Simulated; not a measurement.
# Mending a single-point calculation on AlGaN₂

System: AlGaN₂ (P-4m2, 4 atoms in the cell).
Method of the first run: DFT, PBE, plane waves, PAW, no spin polarisation.

The structure was built on a prototype by a generator; it need not be a known phase. Some settings of this run were made unusual or wrong on purpose. The geometry comes from this level: r2SCAN. Text and figures count atoms from 1; the logs count them from 0 in places.

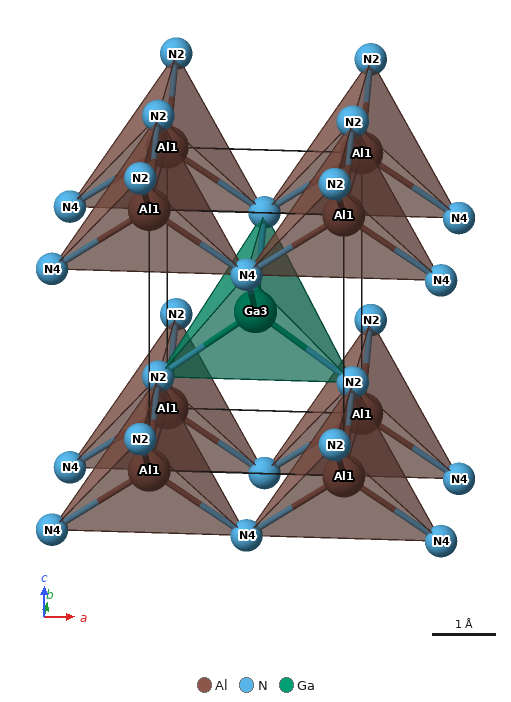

**Figure 1.** The structure as given in the input (polyhedral view of the cell of the calculation, seen at an oblique angle; polyhedra are completed across the faces of the cell; atoms are numbered from 1 in the order of the input).

The input, the first run:
```yaml
crystal:
  lattice:
    - [3.1384692123, 0.0, 0.0]
    - [0.0, 3.1384692123, 0.0]
    - [0.0, 0.0, 4.4227207168]
  atoms:
    - { symbol: Al, position: [0.0, 0.0, 0.0] }
    - { symbol: "N", position: [0.0, 0.5, 0.2390927583] }
    - { symbol: Ga, position: [0.5, 0.5, 0.5] }
    - { symbol: "N", position: [0.5, 0.0, 0.7609072417] }
kpoints:
  mp_grid: { grid: [1, 1, 8] }
hamiltonian:
  xc: pbe
scf:
  occupations: { method: fixed }
  n_extra_bands: 5
output:
  forces: true
  stress: true
  eigenvalues: true
```

Launched with:
```bash
dft run input.yaml --threads 4 --pin off --max-ram 3686MiB --backend cpu --events-out ev --progress --plain --runs-dir out
```

Hardware: 4 threads of an x86-64 CPU, shared host.

Output, shortened to warnings, some set-up lines, iterations and results (the first run):
```
Basis set: ecut = 420 eV, 855 PW (Γ), exchange–correlation on 48×48×60 points (8 copies of the dense FFT grid, shifted against one another)
Symmetry: 8 space group operations
k-points: 5 of 8
Initial density: superposition of atomic densities (neutral atoms: chi_scale 0, normalization atom), corrected by the library's trained network
[...]
SCF iter   1: F=—  HF=-5083.784342 eV  |F-HF|=—  |Δ(HF+E_count)|=         —  Δρ=7.21e-2  dr2=1.70e0  ethr=1.77e-3  ⟨swp⟩=4.0  Hψ=358  notcnv=0  defer=15
SCF iter   2: F=—  HF=-5083.430097 eV  |F-HF|=—  |Δ(HF+E_count)|=   3.54e-1  Δρ=3.47e-2  dr2=2.86e-1  ethr=1.77e-3  ⟨swp⟩=2.0  Hψ=198  notcnv=0  defer=15
SCF iter   3: F=—  HF=-5083.389607 eV  |F-HF|=—  |Δ(HF+E_count)|=   4.05e-2  Δρ=1.54e-2  dr2=3.69e-2  ethr=1.10e-3  ⟨swp⟩=2.0  Hψ=125  notcnv=0  defer=15
SCF iter   4: F=—  HF=-5083.407390 eV  |F-HF|=—  |Δ(HF+E_count)|=   1.78e-2  Δρ=3.36e-3  dr2=2.42e-3  ethr=1.42e-4  ⟨swp⟩=2.0  Hψ=156  notcnv=0  defer=15
SCF iter   5: F=—  HF=-5083.406958 eV  |F-HF|=—  |Δ(HF+E_count)|=   4.32e-4  Δρ=5.49e-4  dr2=8.79e-5  ethr=9.32e-6  ⟨swp⟩=2.0  Hψ=158  notcnv=0  defer=15
SCF iter   6: F=—  HF=-5083.406848 eV  |F-HF|=—  |Δ(HF+E_count)|=   1.10e-4  Δρ=1.83e-4  dr2=1.48e-5  ethr=3.38e-7  ⟨swp⟩=2.2  Hψ=159  notcnv=0  defer=15
SCF iter   7: F=—  HF=-5083.406850 eV  |F-HF|=—  |Δ(HF+E_count)|=   2.42e-6  Δρ=3.30e-5  dr2=2.35e-7  ethr=5.68e-8  ⟨swp⟩=2.0  Hψ=115  notcnv=0  defer=15
SCF iter   8: F=-5083.406851 eV  HF=-5083.406851 eV  |F-HF|=2.90e-8  |Δ(HF+E_count)|=   1.81e-7  Δρ=1.03e-5  dr2=1.61e-8  ethr=3.85e-10  ⟨swp⟩=9.4  Hψ=572  notcnv=0
SCF 1 converged in 8 iterations: F = -5083.406851 eV  dr2 = 1.61e-8
SCF converged after 8 iterations
Free energy (F): -5083.406851 eV
Harris-Foulkes:  -5083.406851 eV  (|F-HF|=2.90e-8)
Internal energy: -5083.406851 eV  (E = F + TS)
E sigma→0 (E₀):  -5083.406851 eV
Fermi energy:    9.343650 eV
--- Per-component energies (eV) ---
  E_band       = 18.436107
  E_kinetic    = 423.903490
  E_local      = -2480.725034  (includes V_loc(G=0)·N_el)
  E_nonlocal   = 529.901814
  E_hartree    = 1126.974415
  E_xc         = -231.325303
  E_vxc        = -243.023446  (∫ρ·V_xc dr)
  E_paw        = -2718.717810  (= ΣΔE_a)
  E_vpaw       = -465.567034  (= ΣTr[D̂ρ^β])
  E_aug_tail   = 0.000135  (compensation charges beyond the density's cutoff)
  E_ewald      = -1733.418559
  E_smearing   = -0.000000  (= −TS)
  E_closure    = 0.000000  (closes the sum)
  Σ components = -5083.406851   (vs F -5083.406851, Δ=0.00e0)
--- Forces (eV/Å), atoms counted from 1 ---
  atom   1  Al    -0.00000000     0.00000000     0.00000000
  atom   2  N      0.00000000     0.00000000    -2.97866205
  atom   3  Ga    -0.00000000     0.00000000     0.00000000
  atom   4  N      0.00000000     0.00000000     2.97866205
  max |Σ_I F_I| component: 1.14e-24 eV/Å
--- Stress (GPa, compression-positive) ---
       36.554049       0.000000      -0.000000
        0.000000      36.554049       0.000000
       -0.000000       0.000000       2.812865
  P = ⅓ Tr σ = 25.3070 GPa (253.070 kbar)
```

> What should be changed in this input?

Some settings of this run were drawn to be unusual or wrong. It converged; results that depend on the unusual settings are not reference values.

A run of the same system that converges differs from this input as follows (lines with − go, lines with + come):
```diff
-  mp_grid: { grid: [1, 1, 8] }
+  mp_grid: { grid: [6, 6, 4] }
```

Output, shortened to warnings, some set-up lines, iterations and results (the second run):
```
Basis set: ecut = 420 eV, 855 PW (Γ), exchange–correlation on 48×48×60 points (8 copies of the dense FFT grid, shifted against one another)
Symmetry: 8 space group operations
k-points: 30 of 144 (time reversal used)
Initial density: superposition of atomic densities (neutral atoms: chi_scale 0, normalization atom), corrected by the library's trained network
[...]
SCF iter   1: F=—  HF=-5092.087251 eV  |F-HF|=—  |Δ(HF+E_count)|=         —  Δρ=1.05e-3  dr2=3.85e-4  ethr=1.77e-3  ⟨swp⟩=4.7  Hψ=2262  notcnv=0  defer=72
SCF iter   2: F=—  HF=-5092.087646 eV  |F-HF|=—  |Δ(HF+E_count)|=   3.95e-4  Δρ=5.31e-4  dr2=4.90e-5  ethr=1.48e-6  ⟨swp⟩=2.0  Hψ=1225  notcnv=0  defer=90
SCF iter   3: F=—  HF=-5092.087687 eV  |F-HF|=—  |Δ(HF+E_count)|=   4.10e-5  Δρ=2.09e-4  dr2=5.86e-6  ethr=1.89e-7  ⟨swp⟩=2.0  Hψ=840  notcnv=0  defer=43
SCF iter   4: F=—  HF=-5092.087709 eV  |F-HF|=—  |Δ(HF+E_count)|=   2.21e-5  Δρ=5.63e-5  dr2=4.66e-7  ethr=2.25e-8  ⟨swp⟩=2.0  Hψ=896  notcnv=0  defer=86
SCF iter   5: F=—  HF=-5092.087711 eV  |F-HF|=—  |Δ(HF+E_count)|=   1.33e-6  Δρ=2.34e-5  dr2=1.01e-7  ethr=1.79e-9  ⟨swp⟩=2.0  Hψ=900  notcnv=0  defer=90
SCF iter   6: F=-5092.087711 eV  HF=-5092.087711 eV  |F-HF|=4.68e-9  |Δ(HF+E_count)|=   1.63e-7  Δρ=8.80e-6  dr2=2.44e-8  ethr=3.85e-10  ⟨swp⟩=8.6  Hψ=2870  notcnv=0
SCF 1 converged in 6 iterations: F = -5092.087711 eV  dr2 = 2.44e-8
SCF converged after 6 iterations
Free energy (F): -5092.087711 eV
Harris-Foulkes:  -5092.087711 eV  (|F-HF|=4.68e-9)
Internal energy: -5092.087711 eV  (E = F + TS)
E sigma→0 (E₀):  -5092.087711 eV
Fermi energy:    8.442452 eV
--- Per-component energies (eV) ---
  E_band       = 2.341468
  E_kinetic    = 406.848892
  E_local      = -2466.748920  (includes V_loc(G=0)·N_el)
  E_nonlocal   = 529.881644
  E_hartree    = 1117.566691
  E_xc         = -230.736564
  E_vxc        = -242.239523  (∫ρ·V_xc dr)
  E_paw        = -2715.481021  (= ΣΔE_a)
  E_vpaw       = -460.530692  (= ΣTr[D̂ρ^β])
  E_aug_tail   = 0.000125  (compensation charges beyond the density's cutoff)
  E_ewald      = -1733.418559
  E_smearing   = -0.000000  (= −TS)
  E_closure    = -0.000000  (closes the sum)
  Σ components = -5092.087711   (vs F -5092.087711, Δ=0.00e0)
--- Forces (eV/Å), atoms counted from 1 ---
  atom   1  Al    -0.00000000     0.00000000     0.00000000
  atom   2  N      0.00000000     0.00000000    -0.09011810
  atom   3  Ga    -0.00000000     0.00000000     0.00000000
  atom   4  N      0.00000000     0.00000000     0.09011810
  max |Σ_I F_I| component: 4.86e-17 eV/Å
--- Stress (GPa, compression-positive) ---
        5.453122       0.000000      -0.000000
        0.000000       5.453122       0.000000
       -0.000000       0.000000       5.365486
  P = ⅓ Tr σ = 5.4239 GPa (54.239 kbar)
```

The two runs side by side:

| quantity | the first run | the second run |
| --- | --- | --- |
| outcome | converged | converged |
| free energy per atom (eV) | −1270.8517 | −1273.0219 |
| gap on the mesh (eV) | 2.42 | 2.85 |
| pressure (GPa) | 25.31 | 5.42 |
| largest force (eV/Å) | 2.979 | 0.090 |
| SCF iterations | 8 | 6 |
| irreducible k-points | 5 | 30 |
| plane waves at Γ | 855 | 855 |

The free energy of the second run is 2170.2 meV per atom lower, which measures how much it depends on this numerical setting. The gap on the mesh goes from 2.42 to 2.85 eV. The pressure goes from 25.31 to 5.42 GPa. The largest force goes from 2.979 to 0.090 eV/Å. The SCF takes 6 iterations against 8. The irreducible k-points go from 5 to 30.

Notes on the second run: The cell is under a pressure of 5.4 GPa at this level, so it is not at its volume of zero pressure.

Run times: of two timed runs behind this (inputs of 4 atoms), the shorter needed 0.31 s of wall time and the longer 0.49 s, on 4 threads (processor not recorded). For example: PBE single point, 0.49 s. The program was a development build.
